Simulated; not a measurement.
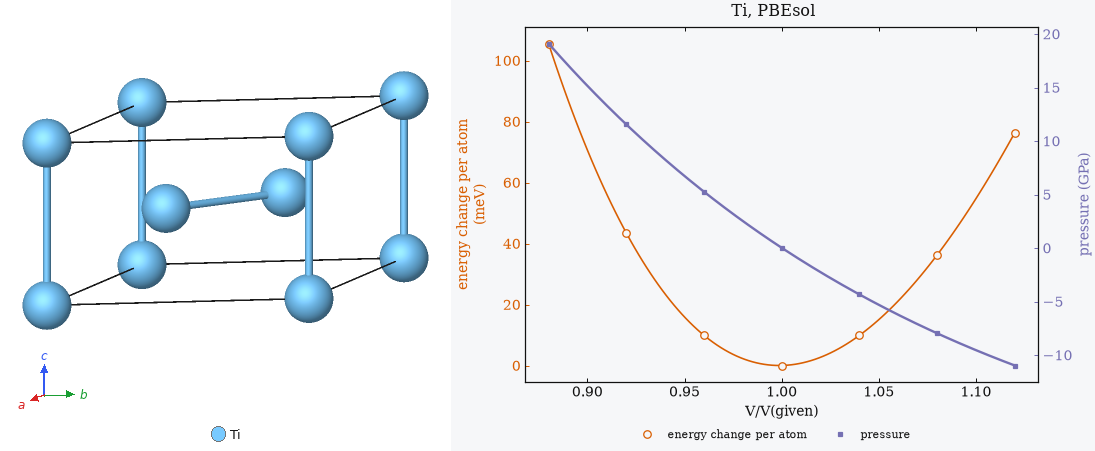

Plotted: energy change per atom and pressure against V/V(given) for Ti, space group P6/mmm (No. 191). The conventional cell is drawn beside the plot.

Cell as given: a = 4.516 Å, b = 4.516 Å, c = 2.799 Å, α = 90.00°, β = 90.00°, γ = 120.00°; 3 atoms.

Calculation: plane-wave DFT, scalar-relativistic PAW made under PBE with cores redone for the functional, no dispersion; the given relaxed cell is scaled uniformly, energy at zero smearing counts from the unscaled cell, pressure at the given Fermi-Dirac smearing is positive in compression. Level: PBEsol, no spin polarisation.

```
       setting   value
   wave cutoff  420 eV
smearing width  0.1 eV
        k mesh  9×9×13
```

V(given) is 16.48 Å³/atom.

### How stiff is the solid, and where is its volume at rest?

A third-order Birch–Murnaghan fit gives V0 = 16.46 Å³/atom, B0 = 120 GPa and B′ = 3.5.

### What does the pressure do across the range?

It falls from 19.11 GPa at V/V(given) 0.88 to −10.98 GPa at 1.12, and changes sign near 1.00.

The computed values:

| V/V(given) | energy change per atom (meV) | pressure (GPa) |
| --- | --- | --- |
| 0.88 | 106 | 19.11 |
| 0.92 | 44 | 11.55 |
| 0.96 | 10 | 5.26 |
| 1.00 | 0 | 0.02 |
| 1.04 | 10 | −4.34 |
| 1.08 | 36 | −7.97 |
| 1.12 | 76 | −10.98 |

Cost: 7 timed runs behind this (PBEsol equation of state; inputs of 3 atoms) needed 1.9 to 2.6 s of wall time each (median 2.1 s), on 2 threads (processor not recorded). The program was a development build.
